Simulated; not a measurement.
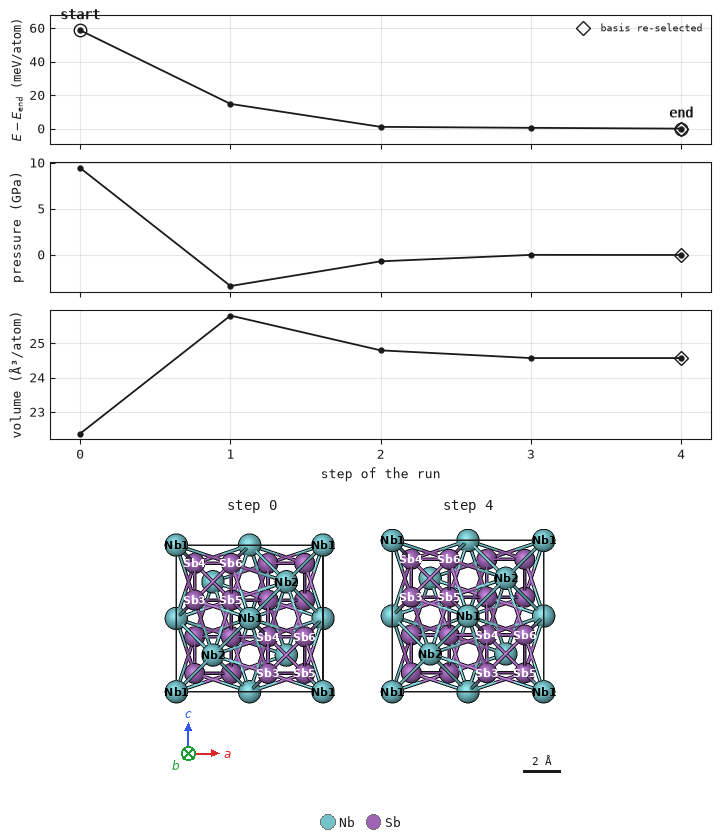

First and last geometry of a relaxation of solid NbSb2 (built on the cubic Laves (C15)_227 type) (coarse preliminary run), with the history of the run. A ball-and-stick model of the conventional cell (4 times the calculation's cell), seen along the b axis. Lengths and directions refer to the drawn axes.

Case: cubic Laves (C15) type (Fd-3m, No. 227).

Computed with an electronic-structure code, DFT PBE, scalar-relativistic, plane waves, PAW.

Input
```yaml
crystal:
  lattice:
    - [0.0, 4.0638050934, 4.0638050934]
    - [4.0638050934, 0.0, 4.0638050934]
    - [4.0638050934, 4.0638050934, 0.0]
  atoms:
    - { symbol: Nb, position: [0.0, 0.0, 0.0] }
    - { symbol: Nb, position: [0.25, 0.25, 0.25] }
    - { symbol: Sb, position: [0.625, 0.625, 0.625] }
    - { symbol: Sb, position: [0.125, 0.625, 0.625] }
    - { symbol: Sb, position: [0.625, 0.625, 0.125] }
    - { symbol: Sb, position: [0.625, 0.125, 0.625] }
basis:
  ecutwfc: 420
kpoints:
  mp_grid: { grid: [4, 4, 4] }
hamiltonian:
  xc: pbe
scf:
  occupations: { method: gaussian, width: 0.1 }
  lower_state_search: "off"
output:
  forces: true
  stress: true
  eigenvalues: true
relax:
  adjacent_minimum: "off"
  f_tol: 0.04
  max_steps: 70
  cell: { stress_tol: 0.4 }
```

Run as
```bash
dft run input.yaml --threads 1 --pin off --max-ram 2560MiB --backend cpu --events-out ev --progress --plain --runs-dir out
```

> Did the run converge, and what did it change?

It converged. Over 3 accepted moves (4 points after the start) the energy falls by 58.6 meV per atom. All forces vanish by symmetry, so only the cell relaxes. The pressure goes from 9.42 to −0.04 GPa. The SCF was repeated once at an unchanged geometry on a basis and grid sized afresh for the cell, which shifted the energy by 0.5 meV per atom at most. No atom moves by more than 0.005 Å relative to the cell. The volume changes by +9.8 %, with a = b = c 8.128 → 8.385 Å (+3.2 %). Near-neighbour distances that change, for instance: Nb1–Nb2 3.519 → 3.631 Å, Nb1–Sb3 3.370 → 3.476 Å, Sb3–Sb4 2.874 → 2.965 Å. The space group stays Fd-3m (No. 227). The run took 20 s on 1 thread of Intel(R) Xeon(R) Platinum 8488C (Sapphire Rapids) (shared host), peak memory 0.46 GiB.

```json
{"step": "0", "E − E(0), meV/atom": "0.00", "pressure, GPa": "9.42", "volume, Å³/atom": "22.371", "note": ""}
{"step": "1", "E − E(0), meV/atom": "-43.87", "pressure, GPa": "-3.41", "volume, Å³/atom": "25.804", "note": ""}
{"step": "2", "E − E(0), meV/atom": "-57.55", "pressure, GPa": "-0.73", "volume, Å³/atom": "24.792", "note": ""}
{"step": "3", "E − E(0), meV/atom": "-58.14", "pressure, GPa": "-0.03", "volume, Å³/atom": "24.568", "note": ""}
{"step": "4", "E − E(0), meV/atom": "-58.62", "pressure, GPa": "-0.04", "volume, Å³/atom": "24.568", "note": "same geometry, new basis"}
```
